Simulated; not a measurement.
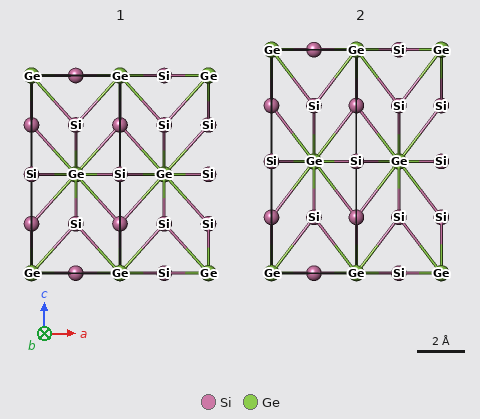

Two geometries of a crystal of Si3Ge (built on the TiAl3 (D0_22)_139 type), drawn at one scale. One is the start of a relaxation, the other its converged end. The picture is a ball-and-stick view of the conventional cell (2 times the calculation's cell), repeated 2 × 1 × 1 with one cell outlined, seen along the b axis. Lengths and directions refer to the drawn axes.

Theory: DFT PBE, scalar-relativistic, plane waves, PAW. Set-up: plane-wave cutoff 420 eV; k-point mesh 18 × 18 × 18; occupations gaussian; smearing width 0.1 eV; no spin polarisation; cell and atoms relaxed; force threshold 0.01 eV/Å; at most 80 steps.

Question: Which one is relaxed?

Answer: Structure 2 is the relaxed one. Case: TiAl3 (D0_22) type (I4/mmm, No. 139). No atom moves by more than 0.005 Å relative to the cell. The drawn cell changes as follows: a = b 3.829 → 3.673 Å (−4.1 %), c 8.552 → 9.670 Å (+13.1 %); the volume changes by +4.1 %. Among the contacts that change: Ge–Si 2.870 → 3.036 Å, Ge–Si 2.707 → 2.597 Å. The space group stays I4/mmm (No. 139). After 9 accepted moves (12 points after the start) the energy has fallen by 57.7 meV per cell of the calculation. All forces vanish by symmetry, so only the cell relaxes. The pressure goes from 1.73 to 0.00 GPa. The line search rejected the trial step at point 5 of the run, counted from 0. The SCF was repeated twice at an unchanged geometry on a basis and grid sized afresh for the cell, which shifted the energy by 3.8 meV per cell of the calculation at most. Cost: 6.9 min on 1 thread of Intel(R) Xeon(R) Platinum 8375C CPU @ 2.90GHz (Ice Lake), with other jobs on the host, peak memory 0.81 GiB.
